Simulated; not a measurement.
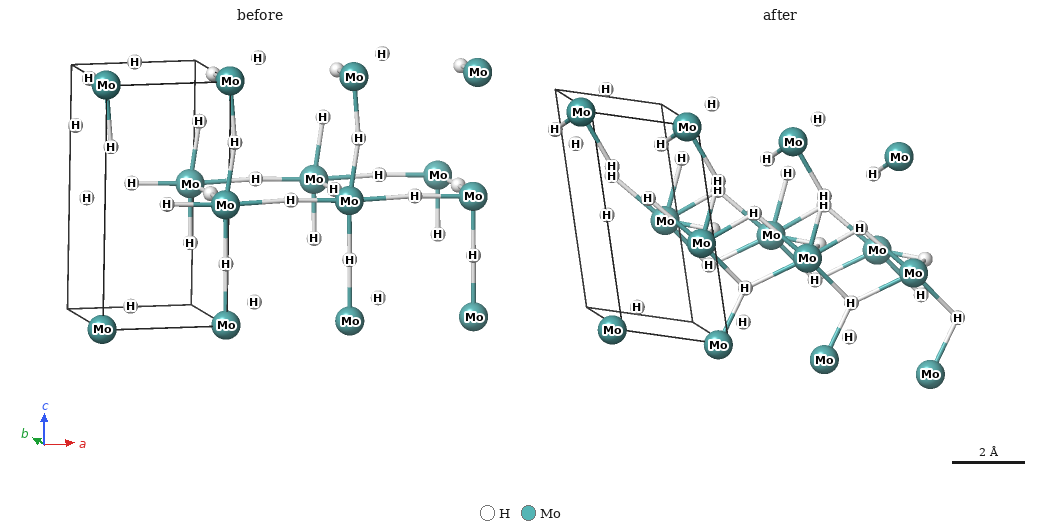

The structure of solid MoH3 (a generated structure, set up in P1) (coarse preliminary run) before (left) and after (right) a relaxation, at one scale.

A ball-and-stick model of the cell of the calculation, repeated 3 × 1 × 1 with one cell outlined, seen slightly off an axis.

All numbers below come from DFT PBE, scalar-relativistic, plane waves, PAW. Set-up: plane-wave cutoff 420 eV; k-point mesh 6 × 6 × 4; occupations gaussian; smearing width 0.2 eV; collinear spin; cell and atoms relaxed; force threshold 0.025 eV/Å; at most 60 steps.

**Summarise the run.**

The run was cut off at its time limit before the relaxation converged, so the last structure is only a point on the way. The largest move relative to the cell is that of an H atom, 0.99 Å roughly along [−1 −3 1]. Largest moves by element: H 0.99 Å, Mo 0.32 Å. Cell: a 3.587 → 3.079 Å (−14.1 %), b 3.611 → 3.172 Å (−12.2 %), c 7.001 → 6.307 Å (−9.9 %), α 93.4° → 88.4°, β 90.7° → 108.5°, γ 90.4° → 96.4°. Volume −35.8 %. Some distances before and after: H–Mo 3.909 → 1.921 Å, Mo–Mo 3.465 → 2.934 Å, Mo–Mo 3.587 → 3.079 Å, H–Mo 1.690 → 1.960 Å. New near contacts form: H–Mo (3.91 → 1.92 Å). Among the angles between lasting bonds that change: H–Mo–H 94.5° → 166.4°, Mo–H–Mo 179.5° → 107.9°, H–Mo–H 175.6° → 111.4°. The space group stays P1 (No. 1). The energy falls by 279 meV per atom in 9 geometry steps. The largest force component goes from 1.3 to 0.96 eV/Å. The pressure goes from 6.16 to −0.55 GPa. The program noted that the starting moments weren't kept.

The PBE cell relaxation behind this (8 atoms in its input) was stopped at its time limit after 9.5 min of wall time on one thread of Intel Xeon at 2.7 GHz, with a peak memory of 0.62 GiB. The command was `dft run input.yaml --threads 1 --pin off --max-ram 2560MiB --backend cpu --events-out ev --progress --plain --runs-dir out`. The host was shared, so the time is rough. The program was a development build.
